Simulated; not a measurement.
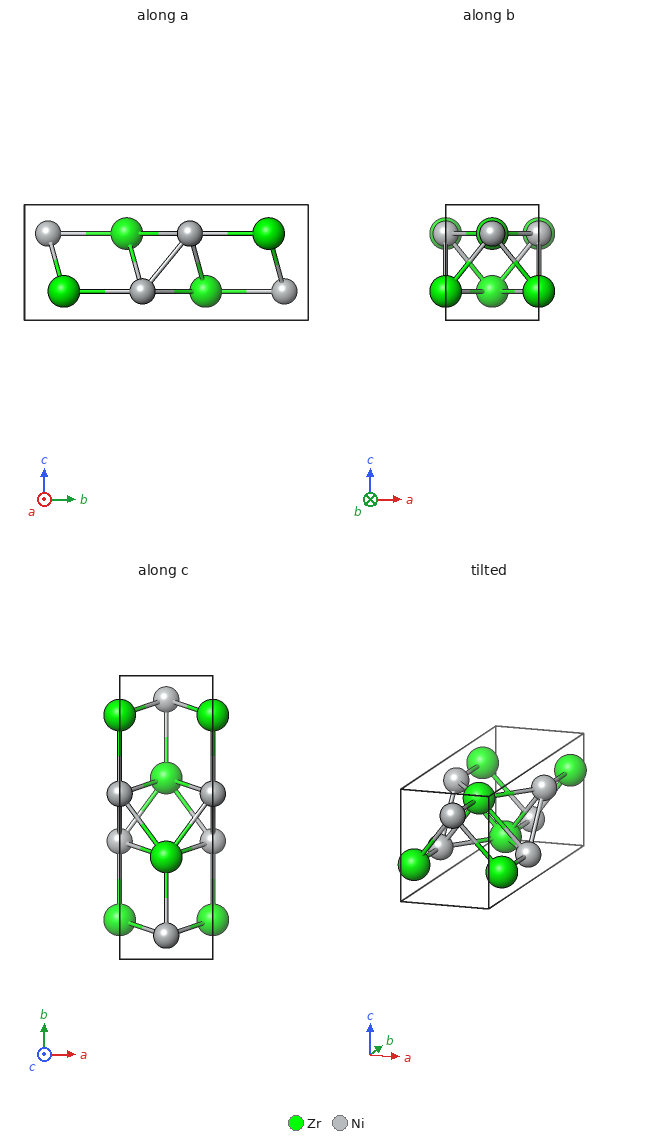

A ball-and-stick rendering, viewed along the a axis, along the b axis, along the c axis and slightly off an axis. The frame is the conventional unit cell; atoms at its boundary are shown with their periodic copies.

Lattice parameters: a = 3.2672 Å, b = 9.9449 Å, c = 4.0535 Å, α = 90.000°, β = 90.000°, γ = 90.000°.

From the views, write a CIF with its space group and independent sites, with free fractional coordinates to two decimals.

```cif
data_structure
_symmetry_space_group_name_H-M 'C m c m'
_symmetry_Int_Tables_number 63
_cell_length_a 3.2672
_cell_length_b 9.9449
_cell_length_c 4.0535
_cell_angle_alpha 90.000
_cell_angle_beta 90.000
_cell_angle_gamma 90.000
_cell_volume 131.71
loop_
_atom_site_label
_atom_site_type_symbol
_atom_site_symmetry_multiplicity
_atom_site_Wyckoff_symbol
_atom_site_fract_x
_atom_site_fract_y
_atom_site_fract_z
_atom_site_occupancy
Zr1 Zr 4 c 0.50 0.64 0.25 1
Ni1 Ni 4 c 0.50 0.92 0.25 1
```

The initial geometry was a structure type known for this compound. It was relaxed at fixed volume with DFT PBE, scalar-relativistic, plane waves, PAW.

Timing: the PBE fixed-volume relaxation behind this (4 atoms in its input) needed 2.7 min of wall time on 2 threads of Intel Xeon Platinum 8175M (Skylake/Cascade Lake), with a peak memory of 0.92 GiB. The host was shared with other jobs. The program was a development build.
